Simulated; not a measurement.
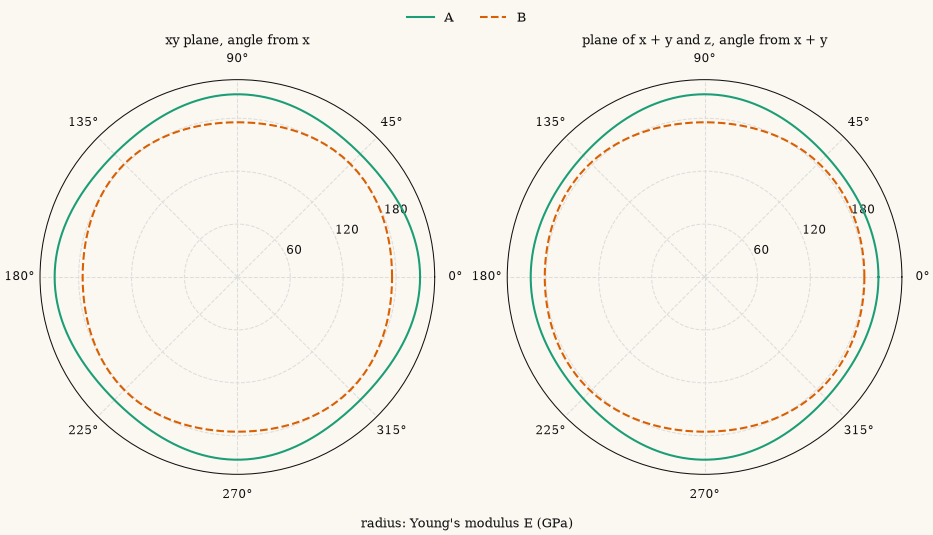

The figure compares two calculations of the directional Young's modulus. The first is for CaO, space group Fm-3m (No. 225) (cell built by us, not taken from a database).

Structure:
```xyz
2
Lattice="0.0000 2.3974 2.3974 2.3974 0.0000 2.3974 2.3974 2.3974 0.0000" Properties=species:S:1:pos:R:3 pbc="T T T"
Ca    2.3974    2.3974    2.3974
O     0.0000    0.0000    0.0000
```

Computed with an electronic-structure code: plane-wave density functional theory, PAW datasets, Gaussian smearing 0.05 eV: elastic constants from the stress of strained cells with relaxed atoms, Voigt order in the Cartesian frame of the cell vectors, engineering shear strains. Level: r2SCAN, no spin polarisation.

- PAW set: soft_2
- wave cutoff: 500 eV
- k mesh: 8×8×8

In the second, the level changes from r2SCAN to PBE, and the cell is that level's own (14.09 against 13.78 Å³/atom). The second calculation uses wave cutoff 420.0 eV and k mesh 12×12×12.

Question: Which of A and B is the second calculation, and what did the change do?

Answer: B. The bulk modulus falls from 116.9 to 105.4 GPa (−10 %), the shear modulus falls from 81.9 to 74.1 GPa (−10 %), the least Young's modulus over all directions falls from 194.0 to 175.5 GPa (−10 %) and the largest falls from 207.2 to 183.2 GPa (−12 %).

Wall time of the runs with 2 atoms in the input: PBE elastic-constant run, 10 s; r2SCAN elastic-constant run, 12 s. They ran on 2 threads of Arm Neoverse V1. Launch command: `dft run input.yaml --threads 2 --pin off --max-ram 2662MiB --backend cpu --events-out ev --progress --plain --runs-dir out`. Each time covers all that its run computed. The hosts were shared, so the times are rough. The program was a development build.
